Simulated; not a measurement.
```cif
data_structure
_symmetry_space_group_name_H-M 'P 1'
_symmetry_Int_Tables_number 1
_cell_length_a 4.8334
_cell_length_b 8.1771
_cell_length_c 5.5695
_cell_angle_alpha 90.000
_cell_angle_beta 90.000
_cell_angle_gamma 90.000
_cell_volume 220.13
loop_
_atom_site_label
_atom_site_type_symbol
_atom_site_fract_x
_atom_site_fract_y
_atom_site_fract_z
_atom_site_occupancy
Na1 Na 0.00000 0.33228 0.25000 1
Na2 Na 0.50000 0.83228 0.25000 1
Na3 Na 0.50000 0.16772 0.75000 1
Na4 Na 0.00000 0.66772 0.75000 1
Cl1 Cl 0.00000 0.33080 0.75000 1
Cl2 Cl 0.50000 0.83080 0.75000 1
Cl3 Cl 0.50000 0.16920 0.25000 1
Cl4 Cl 0.00000 0.66920 0.25000 1
```

Space group Cmcm; started from the wurtzite prototype, which need not be the ambient phase; changed on purpose from its base cell (uniaxial x strain +2.4%).

Computed with DFT, HSE06, plane waves, PAW.

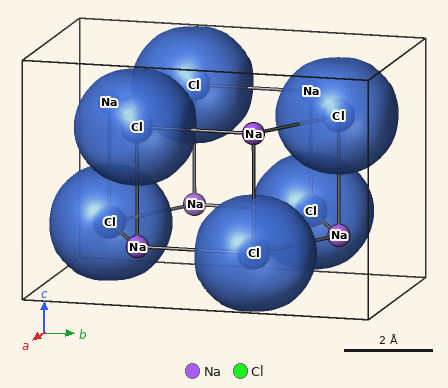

NaCl. Isosurface of the electron localisation function at 0.65 (blue), seen slightly off an axis. Only the valence region is drawn (cores and ρ < 0.01 e/Å³ removed). Sticks mark near contacts.

What do the ELF domains correspond to?

Answer. The surface consists of four regions wrapped around Cl (the valence shell of each), counted in one cell of 8 atoms. Regions shared between cells count once. Profiles from the grid: Na–Cl (2.76 Å): the ELF peaks at about 0.90 in the valence shell of Cl, 0.8 Å from its nucleus, and falls to about 0 next to Na: a closed-shell, largely ionic contact.

Does the calculation make it a metal, or give it a gap?

Answer. It is gapped, with a Kohn–Sham gap of 6.1 eV on the k-point mesh, an upper bound to the gap of this method.

The HSE06 single point behind this (4 atoms in its input) took 26 s on 4 threads of AMD EPYC 9R45 (Zen 5), with a peak memory of 3 GiB. Launch command: `dft run input.yaml --threads 4 --pin off --max-ram 3686MiB --backend cpu --events-out ev --progress --plain --runs-dir out`. The host was shared, and the program was a development build.
